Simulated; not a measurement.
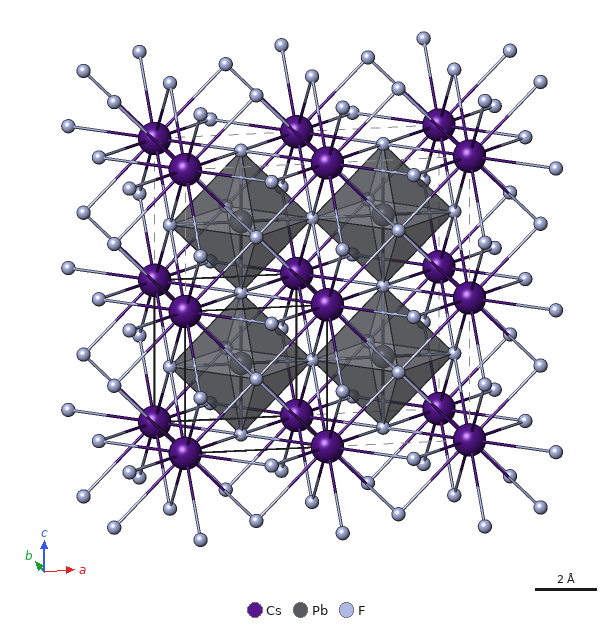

We look at a polyhedral model of the crystal slightly off an axis. A block of 2×1×2 cells is shown, with one conventional unit cell in solid outline. Some neighbours outside the box are added.

CsPbF3, space group Pm-3m (No. 221), a = 4.83 Å, b = 4.83 Å, c = 4.83 Å, α = 90.00°, β = 90.00°, γ = 90.00°.

All computed values are from the program, DFT, HSE06, plane waves, PAW. Settings: wavefunction cutoff 420 eV, a 4×4×4 grid in reciprocal space, no spin polarisation.

Does it come out as a metal, or with a gap?

Answer. An insulator at this level, with a gap of 3.82 eV, direct.

Would the cell expand or shrink if it could?

Answer. The computed pressure is 0.9 GPa (compressed: it would expand).

The cell started as a structure type filled with these elements by a generator (whether the compound takes this form wasn't checked). Earlier steps of the study may have refined or changed the cell and positions. It was run through an electronic-structure code as a DFT input.

Timing: the HSE06 single point behind this (5 atoms in its input) took 57 s of wall time on 2 threads of AMD EPYC 7R13 (Zen 3), with a peak memory of 1.9 GiB. The host was shared with other jobs. The program was a development build.
